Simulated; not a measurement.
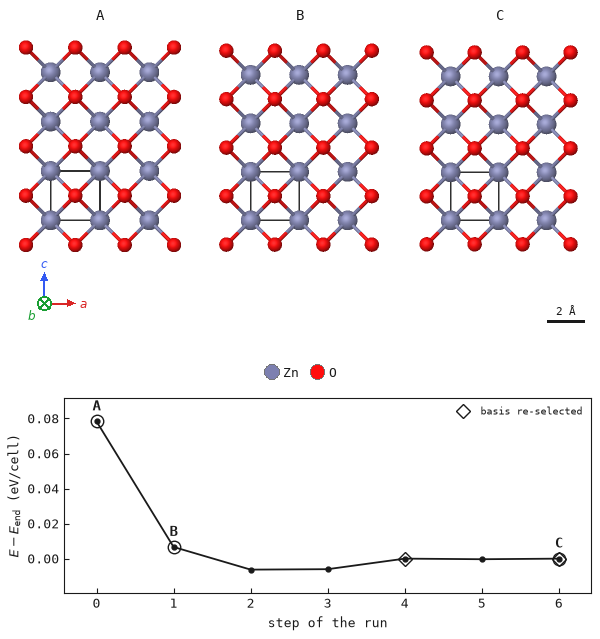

Frames of a relaxation of a crystal of ZnO (built on the CsCl type), marked on the history of the run. Style: ball-and-stick. Shown: the cell of the calculation, repeated 2 × 1 × 3 with one cell outlined, along the b axis.

The calculation used DFT, LDA, plane waves, PAW.

The input:
```yaml
crystal:
  lattice:
    - [2.6879425181, 0.0, 0.0]
    - [0.0, 2.6879425181, 0.0]
    - [0.0, 0.0, 2.6879425181]
  atoms:
    - { symbol: Zn, position: [0.0, 0.0, 0.0] }
    - { symbol: O, position: [0.5, 0.5, 0.5] }
kpoints:
  mp_grid: { grid: [8, 8, 8] }
hamiltonian:
  xc: lda
scf:
  occupations: { method: fermi_dirac, width: 0.02 }
relax:
  f_tol: 0.005
  cell: {}
```

Command:
```bash
dft run input.yaml --threads 2 --pin off --max-ram 2211MiB --backend cpu --events-out ev --progress --plain --runs-dir out
```

What happens along the run?

Over 4 accepted moves (6 points after the start) the energy falls by 78.3 meV per cell of the calculation. All forces vanish by symmetry, so only the cell relaxes. Pressure: −14.47 GPa at the start and −0.01 GPa at the end. At 2 points the geometry stayed and the basis and grid were re-selected for the new cell (energy shift of 6.0 meV per cell of the calculation at most each time). No atom moves by more than 0.005 Å relative to the cell. The drawn cell changes as follows: a = b = c 2.688 → 2.612 Å (−2.8 %); the volume changes by −8.2 %. Some distances before and after: Zn1–O2 2.328 → 2.262 Å. The space group stays Pm-3m (No. 221). Energy changes below include the shifts from bases selected anew. From step 0 to 1: volume −5.3 %, energy −71.7 meV per cell of the calculation. From step 1 to 6: volume −3.1 %, energy −6.7 meV per cell of the calculation.

```csv
step,"E − E(0), meV/atom","pressure, GPa","volume, Å³/atom",note
0,0.00,-14.47,9.710,
1,-35.83,-5.69,9.196,
2,-42.29,0.91,8.891,
3,-42.17,-0.04,8.932,
4,-39.15,-0.52,8.932,"same geometry, new basis"
5,-39.32,0.00,8.909,
6,-39.16,-0.01,8.909,"same geometry, new basis"
```

Run time: the LDA relaxation behind this (2 atoms in its input) took 3.1 s on 2 threads of Arm Neoverse V1, with a peak memory of 0.28 GiB. The host was shared, and the program was a development build.
